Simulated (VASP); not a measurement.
# Mo₃Si: geometry relaxation (part 9 of 9)

The same run, continued: Mo₃Si (Fd-3m, 8 atoms in the cell); Kohn-Sham DFT of a periodic cell, PBE, VASP PAW PBE potentials, recommended, no spin polarisation (VASP 6.6.1); cutoff 520 eV, 4×4×4 k-mesh, Gaussian smearing of 0.15 eV. The structure was made by a generator; it need not be a known phase. The run did not end well.

Geometry of the input (Å; fractional positions):
```
0.0000  4.3358  4.3358
4.3358  0.0000  4.3358
4.3358  4.3358  0.0000
Si 0.2500  0.2500  0.2500
Si 0.0000  0.0000  0.0000
Mo 0.6250  0.6250  0.6250
Mo 0.6250  0.6250  0.1250
Mo 0.6250  0.1250  0.6250
Mo 0.1250  0.6250  0.6250
Mo 0.5000  0.5000  0.5000
Mo 0.7500  0.7500  0.7500
```

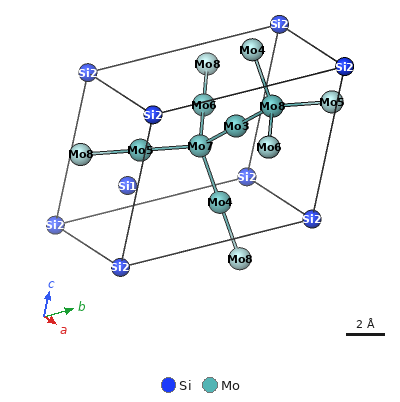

Fig. 1: The geometry at step 20 of the log (ball-and-stick view of the cell of the calculation, seen slightly off an axis; neighbours outside the cell are drawn fainter; atoms are numbered from 1 in the order of the input).

Trajectory as extended XYZ, continued
```
8
Lattice="0.0000 7.8948 7.8948 7.8948 -0.0000 7.8948 7.8948 7.8948 -0.0000" Properties=species:S:1:pos:R:3:forces:R:3 step=19 energy=189.30195
Si    3.9474    3.9474    3.9474    0.0000   0.0000   0.0000
Si    7.8948    0.0000    7.8948    0.0000   0.0000   0.0000
Mo    9.8685    9.8685    9.8685    0.0000   0.0000   0.0000
Mo    5.9211    5.9211    9.8685    0.0000   0.0000   0.0000
Mo    5.9211    9.8685    5.9211    0.0000   0.0000   0.0000
Mo    9.8685    5.9211    5.9211    0.0000   0.0000   0.0000
Mo    7.8948    7.8948    7.8948    0.0000   0.0000   0.0000
Mo   11.8422   11.8422   11.8422    0.0000   0.0000   0.0000
8
Lattice="0.0000 7.8161 7.8161 7.8161 -0.0000 7.8161 7.8161 7.8161 -0.0000" Properties=species:S:1:pos:R:3:forces:R:3 step=20 energy=960.63272
Si    3.9080    3.9080    3.9080    0.0000   0.0000   0.0000
Si    0.0000    0.0000    0.0000    0.0000   0.0000   0.0000
Mo    9.7701    9.7701    9.7701    0.0000   0.0000   0.0000
Mo    5.8621    5.8621    9.7701    0.0000   0.0000   0.0000
Mo    5.8621    9.7701    5.8621    0.0000   0.0000   0.0000
Mo    9.7701    5.8621    5.8621    0.0000   0.0000   0.0000
Mo    7.8161    7.8161    7.8161    0.0000   0.0000   0.0000
Mo   11.7241   11.7241   11.7241    0.0000   0.0000   0.0000
```

The PBE cell relaxation behind this (8 atoms in its input) lasted 20 min of wall time on 2 MPI ranks of Intel Xeon 6975P-C (Granite Rapids). Command: `mpirun -np 2 vasp_std > vasp.out`. The host was shared with other jobs, which can slow a run.
